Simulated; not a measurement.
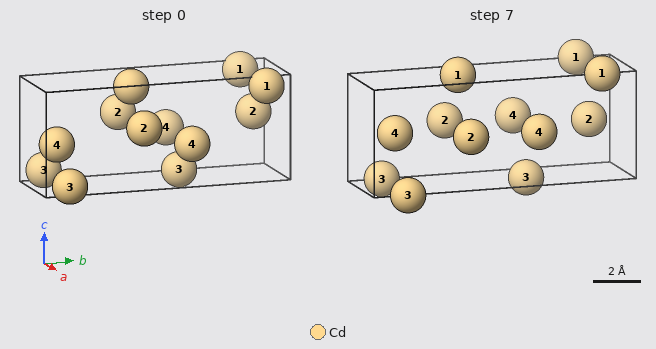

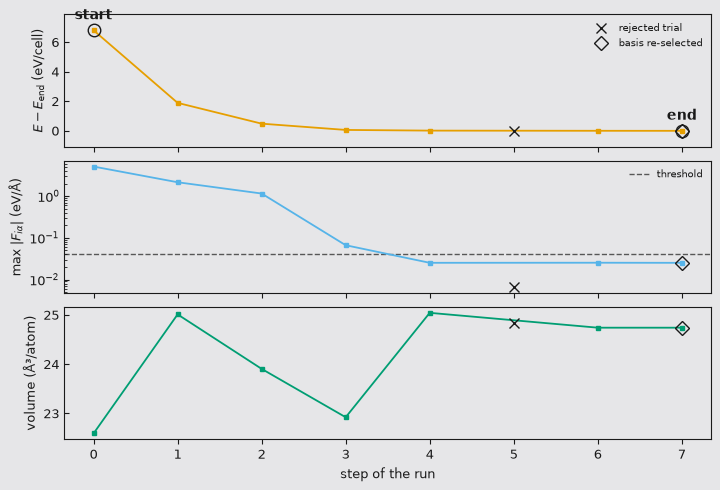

First and last geometry of a relaxation of solid Cd (built on the black phosphorus_64 type) (coarse preliminary run), with the history of the run. A spheres-only model of the conventional cell (2 times the calculation's cell), seen slightly off an axis. Lengths and directions refer to the drawn axes.

Case: black phosphorus type (Cmce, No. 64).

Theory: DFT PBE, scalar-relativistic, plane waves, PAW.

Input
```yaml
crystal:
  lattice:
    - [1.7525236404, -5.5593650223, 0.0]
    - [1.7525236404, 5.5593650223, 0.0]
    - [0.0, 0.0, 4.6380988186]
  atoms:
    - { symbol: Cd, position: [0.098, 0.902, 0.91] }
    - { symbol: Cd, position: [0.598, 0.402, 0.59] }
    - { symbol: Cd, position: [0.902, 0.098, 0.09] }
    - { symbol: Cd, position: [0.402, 0.598, 0.41] }
basis:
  ecutwfc: 420
kpoints:
  mp_grid: { grid: [6, 6, 4] }
hamiltonian:
  xc: pbe
scf:
  occupations: { method: gaussian, width: 0.1 }
  lower_state_search: "off"
output:
  forces: true
  stress: true
  eigenvalues: true
relax:
  adjacent_minimum: "off"
  f_tol: 0.04
  max_steps: 70
  cell: { stress_tol: 0.4 }
```

### What do the curves and the structures tell?

It converged. The largest moves relative to the cell, 0.57 Å, are those of Cd1, Cd2, Cd3 and Cd4. Cd1 goes along [0 −1 3]. The drawn cell changes as follows: a 3.505 → 3.503 Å (0.0 %), b 11.119 → 11.930 Å (+7.3 %), c 4.638 → 4.736 Å (+2.1 %); the volume changes by +9.5 %. Among the contacts that change: Cd1–Cd3 2.334 → 3.102 Å, Cd1–Cd2 3.608 → 2.945 Å, Cd1–Cd2 (another image) 2.297 → 2.945 Å. New near contacts form: Cd1–Cd2 (3.61 → 2.95 Å), Cd3–Cd4 (3.61 → 2.95 Å). Among the angles between lasting bonds that change: Cd2–Cd1–Cd2 99.5° → 73.0°, Cd2–Cd1–Cd3 103.4° → 90.0°. The space group (tolerance 0.01 Å) goes from Cmce (No. 64) to Fmmm (No. 69). The energy falls by 6.804 eV per cell of the calculation in 5 accepted moves (7 points after the start). The largest force component goes from 5.1 to 0.025 eV/Å. The pressure goes from 41.46 to −0.07 GPa. The line search rejected the trial step at point 5 of the run, counted from 0. At 1 point the geometry stayed and the basis and grid were re-selected for the new cell (energy shift of 2.6 meV per cell of the calculation at most each time). The run took of the order of 30 core-seconds on a shared host.
